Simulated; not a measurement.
Here is a crystal structure:

```cif
data_structure
_symmetry_space_group_name_H-M 'P 1'
_symmetry_Int_Tables_number 1
_cell_length_a 5.0129
_cell_length_b 5.0147
_cell_length_c 5.1944
_cell_angle_alpha 90.078
_cell_angle_beta 118.677
_cell_angle_gamma 119.903
_cell_volume 94.21
loop_
_atom_site_label
_atom_site_type_symbol
_atom_site_fract_x
_atom_site_fract_y
_atom_site_fract_z
_atom_site_occupancy
Cr1 Cr 0.01798 0.54379 0.52056 1
F1 F 0.51529 0.87056 0.73894 1
F2 F 0.13687 0.27090 0.77876 1
F3 F 0.93291 0.65732 0.77274 1
F4 F 0.53337 0.15650 0.27870 1
F5 F 0.92705 0.75705 0.23399 1
F6 F 0.13643 0.39517 0.28048 1
Mg1 Mg 0.00000 0.00000 0.00000 1
```

**Before looking at a picture, describe the arrangement of atoms.**

The solid is MgCrF6. The atoms as placed leave only P1. Atoms per cell: 8 (1 Mg, 1 Cr, 6 F). Each Cr atom is coordinated by six F in a distorted octahedral arrangement at 1.73 to 2.02 Å. Each F has one Cr and one Mg in a bent arrangement (1.73 to 2.02 Å to Cr, 1.76 to 2.05 Å to Mg). The coordination shell of Mg holds six F in a distorted octahedral arrangement at 1.76 to 2.05 Å. The bonds build a three-dimensional framework.

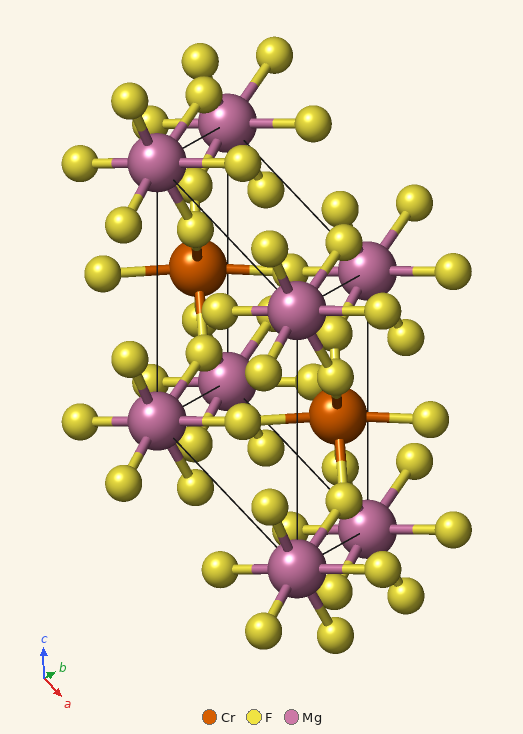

Ball-and-stick representation of a periodic structure, projected slightly off an axis. Lines trace the edges of the unit cell. The bonded neighbours beyond the faces are included.

The picture shows a known structure type with the cell strained and the atoms shaken on purpose; the geometry isn't optimised. A calculation with the program used it as input.

Timing: the run behind this (8 atoms in its input) took 44 s on one thread (processor not recorded). The program was a development build.
